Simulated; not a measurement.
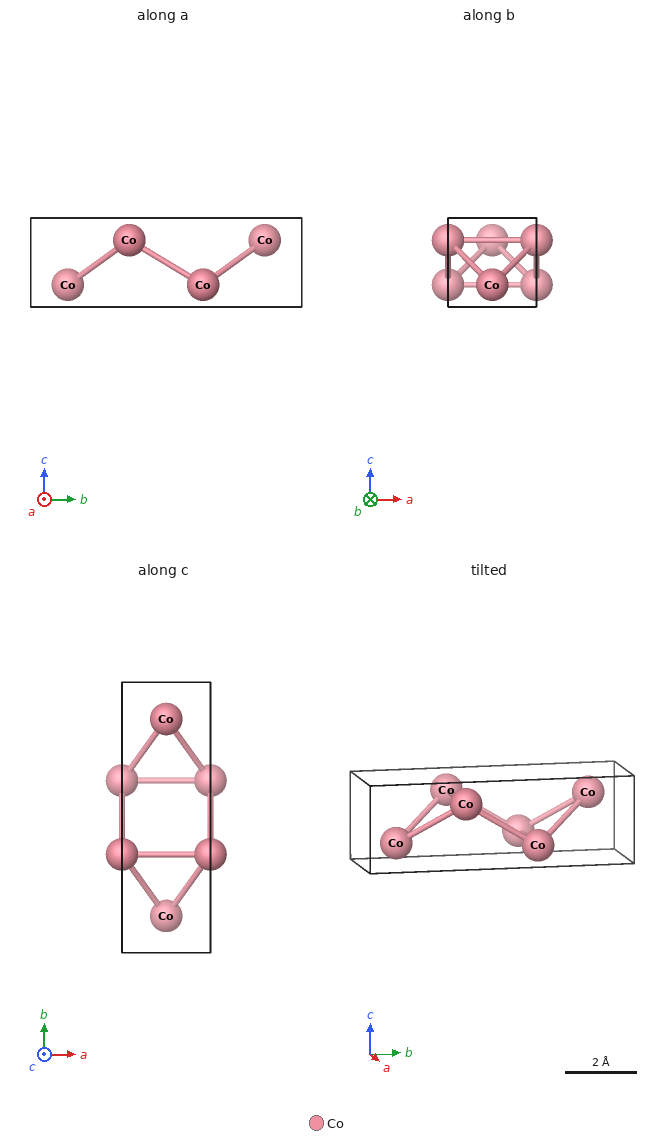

A ball-and-stick rendering, viewed along the a axis, along the b axis, along the c axis and slightly off an axis. The conventional unit cell is drawn as a box.

Lattice parameters: a = 2.526 Å, b = 7.731 Å, c = 2.542 Å, α = 90.00°, β = 90.00°, γ = 90.00°. Put a along x and b in the xy plane.

### From the views, write a POSCAR file, with free fractional coordinates to two decimals.

```
Co
1.0
     2.526    0.000    0.000
     0.000    7.731    0.000
     0.000    0.000    2.542
Co
4
Direct
  0.00 0.36 0.75
  0.50 0.14 0.25
  0.50 0.86 0.75
  0.00 0.64 0.25
```

Origin of the cell: a structure type filled with this element by a generator (whether the element takes this form wasn't checked). Earlier steps of the study may have refined or changed the cell and positions. An electronic-structure calculation with the program was run on it.

At this level of theory the cell isn't at rest (stretched, at -19 GPa), so its distances can differ from those at equilibrium, the more so the softer the solid.

Timing: the revPBE equation of state behind this (2 atoms in its input) took 72 s of wall time on 2 threads (processor not recorded). The program was a development build.
